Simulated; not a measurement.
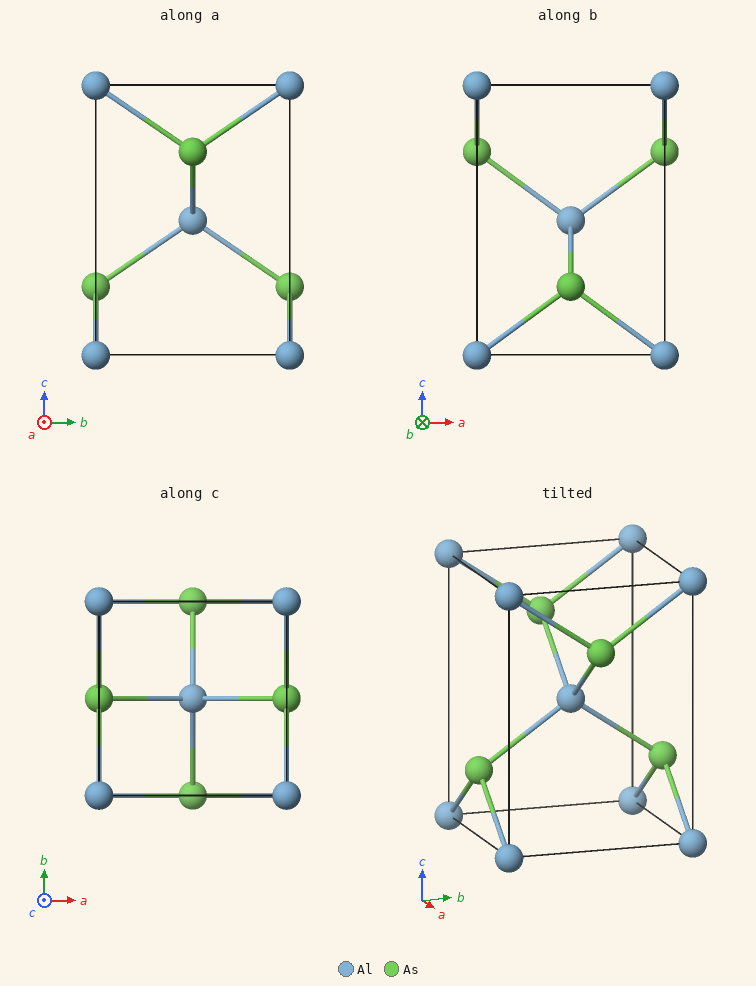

Structure drawing (ball-and-stick), viewed along the a axis, along the b axis, along the c axis and slightly off an axis. One conventional unit cell is outlined, and atoms on its boundary appear in each equivalent place.

Lattice parameters: a = 3.9478 Å, b = 4.0819 Å, c = 5.6778 Å, α = 90.000°, β = 90.000°, γ = 90.000°.

Convert the drawing into a CIF in P1 with every atom of the cell, with free fractional coordinates to two decimals.

```cif
data_structure
_symmetry_space_group_name_H-M 'P 1'
_symmetry_Int_Tables_number 1
_cell_length_a 3.9478
_cell_length_b 4.0819
_cell_length_c 5.6778
_cell_angle_alpha 90.000
_cell_angle_beta 90.000
_cell_angle_gamma 90.000
_cell_volume 91.50
loop_
_atom_site_label
_atom_site_type_symbol
_atom_site_fract_x
_atom_site_fract_y
_atom_site_fract_z
_atom_site_occupancy
Al1 Al 0.00 0.00 0.00 1
As1 As 0.50 0.00 0.25 1
Al2 Al 0.50 0.50 0.50 1
As2 As 0.00 0.50 0.75 1
```

The structure was taken from a structure type filled with these elements by a generator (whether the compound takes this form wasn't checked). The cell was then strained or its atoms displaced on purpose. It was run through an electronic-structure code as a DFT input.

Cost: the PBE single point behind this (2 atoms in its input) needed 1 s (wall time) on 4 threads (processor not recorded). The command was `dft run input.yaml --threads 4 --pin off --max-ram 3686MiB --backend cpu --events-out ev --progress --plain --runs-dir out`. The program was a development build.
